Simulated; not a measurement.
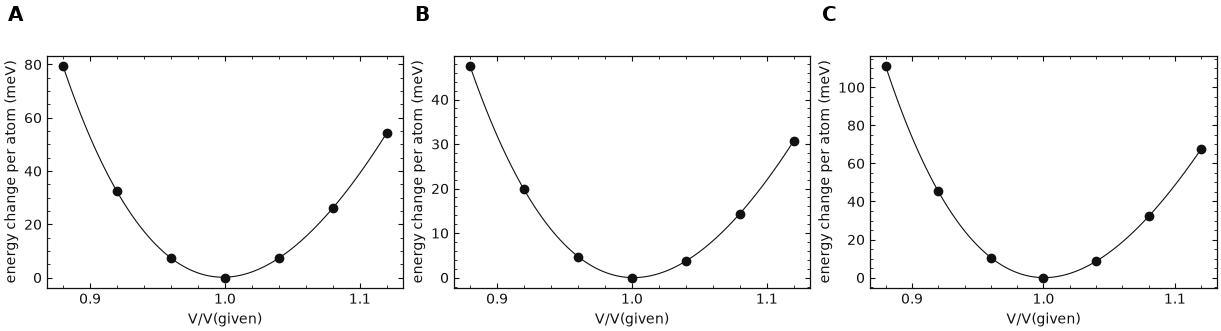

Each panel shows the energy change per atom against V/V(given) for one of these solids: B, Im-3m (No. 229), 6.1 Å³/atom; Cu, Fm-3m (No. 225), 11.3 Å³/atom; Mg, P6_3/mmc (No. 194), 22.5 Å³/atom.

Method: plane-wave DFT, scalar-relativistic PAW made under PBE with cores redone for the functional, no dispersion; the given relaxed cell is scaled uniformly, energy at zero smearing counts from the unscaled cell, pressure at the given Fermi-Dirac smearing is positive in compression. Level: PBEsol, no spin polarisation.

**Which panel belongs to which solid?**

A is B (energy change per atom from 0.00 meV to 79.26 meV, V0 6.06 Å³/atom, B0 237 GPa); B is Mg (energy change per atom from 0.00 meV to 47.46 meV, V0 22.52 Å³/atom, B0 37.3 GPa); C is Cu (energy change per atom from 0 meV to 111 meV, V0 11.31 Å³/atom, B0 168 GPa).

Cost: 21 timed runs behind this (PBEsol equation of state) took 0.63 to 2.1 s of wall time each (median 1.1 s), on 2 to 4 threads (processor not recorded). The program was a development build.
